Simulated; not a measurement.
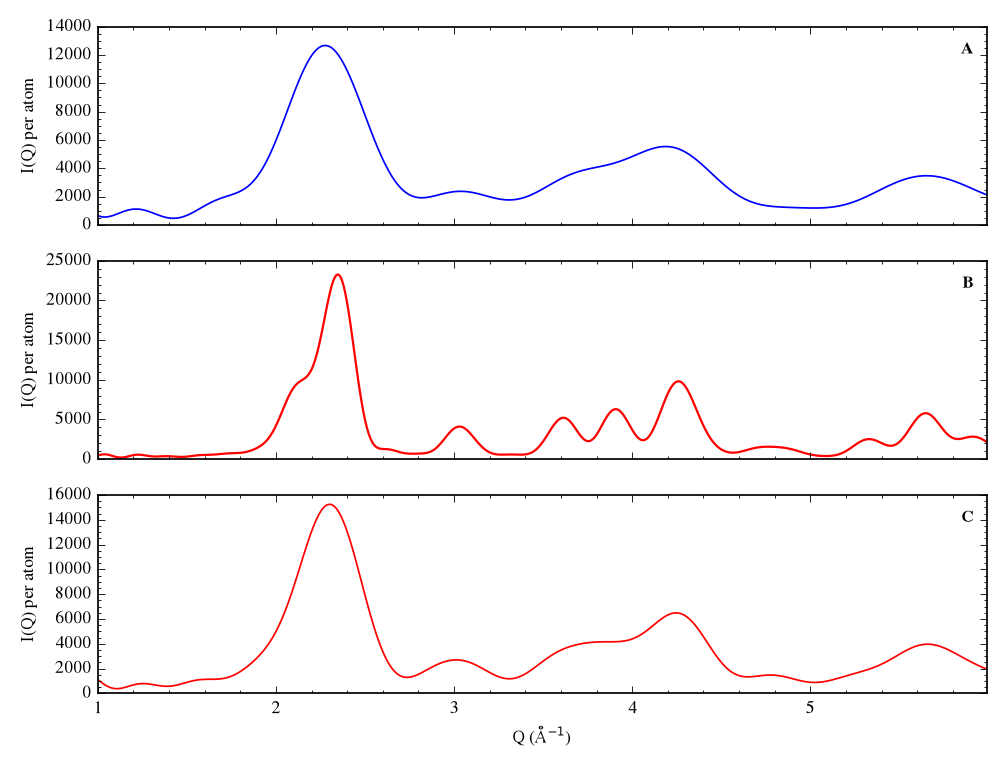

X-ray scattering of spheres cut from the crystal structure of Pb (P6_3/mmc, a = 3.476 Å, b = 3.476 Å, c = 5.701 Å, α = 90.00°, β = 90.00°, γ = 120.00°), calculated atom by atom with the Debye equation (B = 0.5 Å², no relaxation of the surface). Basis of the simulation: the input geometry of an electronic-structure calculation (not necessarily at equilibrium); the starting structure was generated, so it need not be a known form of this composition.

Question: The spheres are 14, 20 and 36 Å across. Which curve is which?

Answer: curve A: 14 Å (57 atoms); curve B: 36 Å (811 atoms); curve C: 20 Å (135 atoms). Peak widths go roughly as 2π/D, so the largest sphere has the sharpest peaks.

Question: Index the main peaks of the largest sphere.

Answer: Q ≈ 2.35 Å⁻¹: 101; Q ≈ 3.03 Å⁻¹: 102; Q ≈ 3.61 Å⁻¹: 110; Q ≈ 3.91 Å⁻¹: 103; Q ≈ 4.26 Å⁻¹: 112 + 201; Q ≈ 5.65 Å⁻¹: 211 + 114.

Timing: the calculation behind this (2 atoms in its input) took 5 s (wall time) on 2 threads (processor not recorded). The program was a development build.
